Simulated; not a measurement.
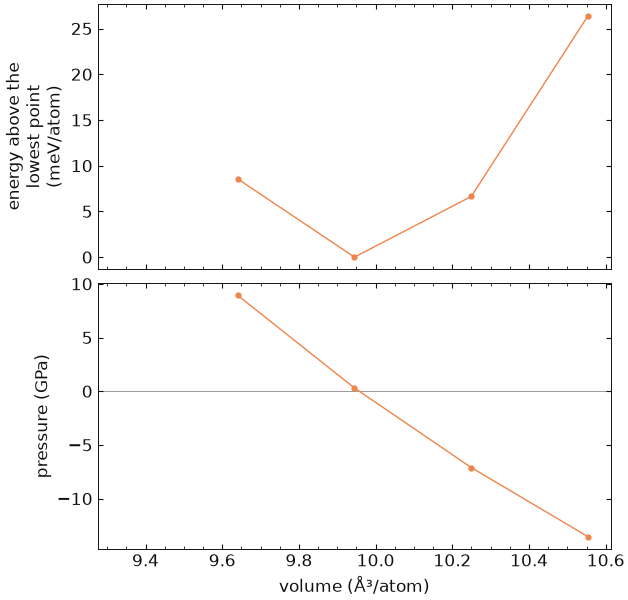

The plot gives the computed energy above the lowest point and pressure against volume for TiC, space group Fm-3m (No. 225) (one of a set of cubic test structures, which need not be the stable phase).

Method: equation of state of a cubic crystal from periodic Kohn-Sham density functional theory without spin, third-order Birch-Murnaghan fit to the free energies; pressure corrected for the finite basis (development build). Level: HSE06.

```tsv
setting	value
structure type	rock salt
atoms in cell	2
space group number	225
lattice centring	face-centred primitive
k mesh	4×4×4
occupation method	Fermi–Dirac
occupation width	0.1 eV
wave cutoff	820 eV
datasets	hand-made PAW
density tolerance	1e-10 eV
bands	12
density cutoff ratio	4
search for lower states	default
exchange singularity	regularized
```

The point at volume 9.34 Å³/atom is left out of the plot. What does the calculation give there?

| volume (Å³/atom) | energy above the lowest point (meV/atom) | pressure (GPa) |
| --- | --- | --- |
| 9.34 | 34.9 | 19.1 |

Limits of the calculation: coarse k-mesh, values are not converged in k.
